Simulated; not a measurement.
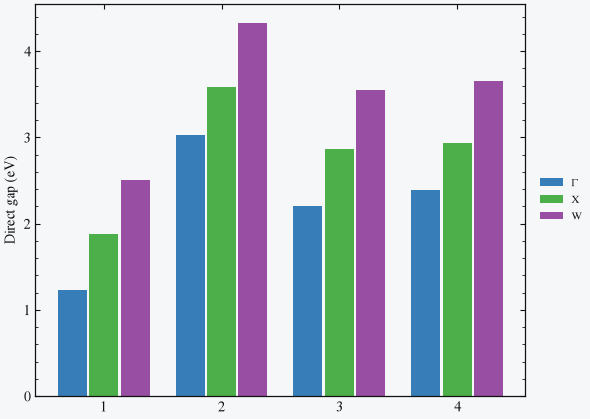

Direct gap at each named k point, by several methods on one cell of fluorite-type CdBr$_{2}$, space group Fm-3m, 3 atoms in the primitive cell, relaxed with r2SCAN; cubic a = 6.941 Å. All runs are without spin-orbit coupling and carry no moments. The smallest gap is indirect or lies off these points.

Which column is which method? They are HSE06, PBE, G0W0@PBE and G0W0@HSE06.

1 is PBE; 2 is G0W0@HSE06; 3 is G0W0@PBE; 4 is HSE06.

| method | program | Γ (eV) | X (eV) | W (eV) |
| --- | --- | --- | --- | --- |
| PBE | unnamed code | 1.23 | 1.88 | 2.50 |
| G0W0@PBE | unnamed code | 2.20 | 2.86 | 3.55 |
| HSE06 | unnamed code | 2.39 | 2.93 | 3.65 |
| G0W0@HSE06 | unnamed code | 3.03 | 3.58 | 4.33 |

Does G0W0@HSE06 open these direct gaps by one amount over HSE06?

The shifts are +0.64 eV at Γ, +0.65 eV at X and +0.68 eV at W: a spread of 0.04 eV on a mean of 0.66 eV, so one shift describes them well.

Settings. PBE: built-in PAW set, 6×6×6 k mesh, 420 eV cutoff, Fermi-Dirac smearing of 0.02 eV. G0W0@PBE: PBE, built-in PAW set, 4×4×4 k mesh, 420 eV cutoff, fixed occupations, G0W0 with empty bands 314, screening cutoff 140 eV and frequency treatment contour deformation. HSE06: built-in PAW set, 4×4×4 k mesh, 420 eV cutoff, fixed occupations. G0W0@HSE06: HSE06, built-in PAW set, 4×4×4 k mesh, 420 eV cutoff, fixed occupations, G0W0 with empty bands 314, screening cutoff 140 eV and frequency treatment contour deformation.

These are four of the 11 methods that were run on this cell. Spin-orbit coupling is left out, which matters for Br. The cell was built by a generator and needn't be a form met in nature. G0W0@PBE and G0W0@HSE06: the filled d shell of Cd makes GW gaps converge slowly, so they lie under their value at the basis limit. G0W0@PBE and G0W0@HSE06: the k mesh is thin for GW. HSE06 and G0W0@HSE06: the PAW data sets were made with another functional. LDA, GGA and most meta-GGA functionals understate gaps. G0W0@PBE: the GW screening of so narrow a gap isn't settled on this k mesh. HSE06: the k mesh is thin for exact exchange. Over all k points computed the smallest gap is 0.31 eV in PBE, 1.28 eV in G0W0@PBE, 1.41 eV in HSE06 and 2.04 eV in G0W0@HSE06. The GW values are at finite bands, cutoffs and mesh, short of the basis limit.

Time and hardware: 4 timed runs behind this (inputs of 3 atoms) needed 1.9 s to 6 min of wall time each, on 2 threads of Arm Neoverse V2 (where recorded). For example: PBE band structure, 1.9 s; HSE06 single point, 33 s. Launch command of the longest: `dft run input.yaml --threads 2 --pin off --max-ram 3686MiB --backend cpu --events-out ev --progress --plain --runs-dir out`. This isn't a like-for-like benchmark. Some hosts were shared, so the times are rough. The program was a development build.
